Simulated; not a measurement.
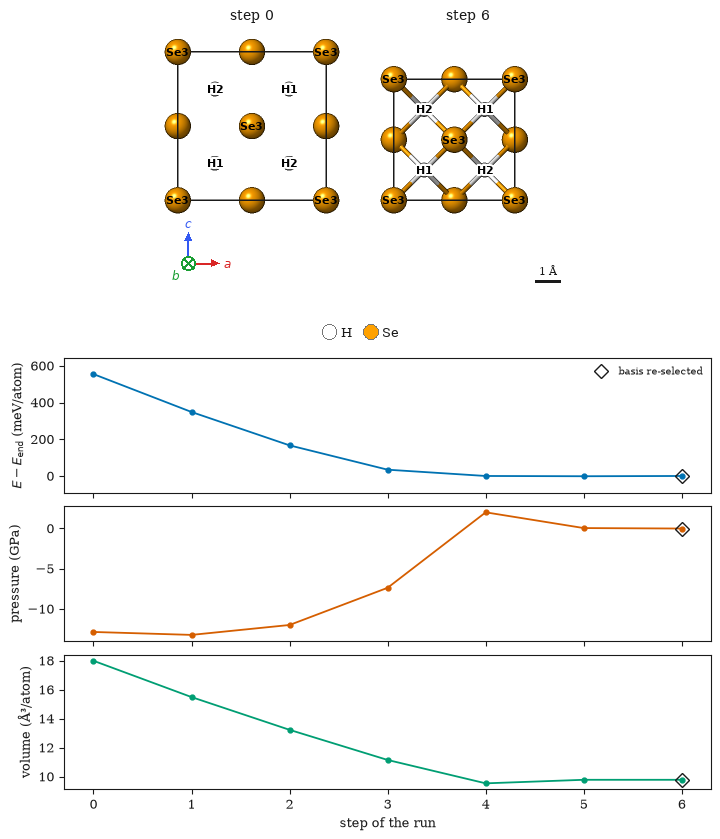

First and last geometry of a relaxation of a crystal of H2Se (a generated structure, set up in Fm-3m), with the history of the run. Style: ball-and-stick. Shown: the conventional cell (4 times the calculation's cell), along the b axis. Lengths and directions refer to the drawn axes.

The start is a swapped structure.

The calculation used DFT, PAW plane waves, PBE. Settings: plane-wave cutoff 420 eV; k-point mesh 10 × 10 × 10; occupations fermi dirac; smearing width 0.1 eV; no spin polarisation; cell and atoms relaxed; at most 80 steps.

Q: Read the history and describe the run.

A: It converged. The energy falls by 555 meV per atom in 5 accepted moves (6 points after the start). All forces vanish by symmetry, so only the cell relaxes. Pressure: −12.87 GPa at the start and −0.01 GPa at the end. At 1 point the geometry stayed and the basis and grid were re-selected for the new cell (energy shift of 1.4 meV per atom at most each time). No atom moves by more than 0.005 Å relative to the cell. The volume changes by −45.6 %, with a = b = c 5.999 → 4.896 Å (−18.4 %). Near-neighbour distances that change, for instance: H1–Se3 2.598 → 2.120 Å. The space group stays Fm-3m (No. 225). Cost: 22 s on 2 threads of Arm Neoverse N1 (shared host), peak memory 0.34 GiB.

```csv
step,"E − E(0), meV/atom","pressure, GPa","volume, Å³/atom",note
0,0.00,-12.87,17.991,
1,-206.31,-13.24,15.486,
2,-388.05,-12.00,13.225,
3,-520.43,-7.38,11.147,
4,-554.66,2.01,9.534,
5,-556.07,0.05,9.779,
6,-554.66,-0.01,9.779,"same geometry, new basis"
```
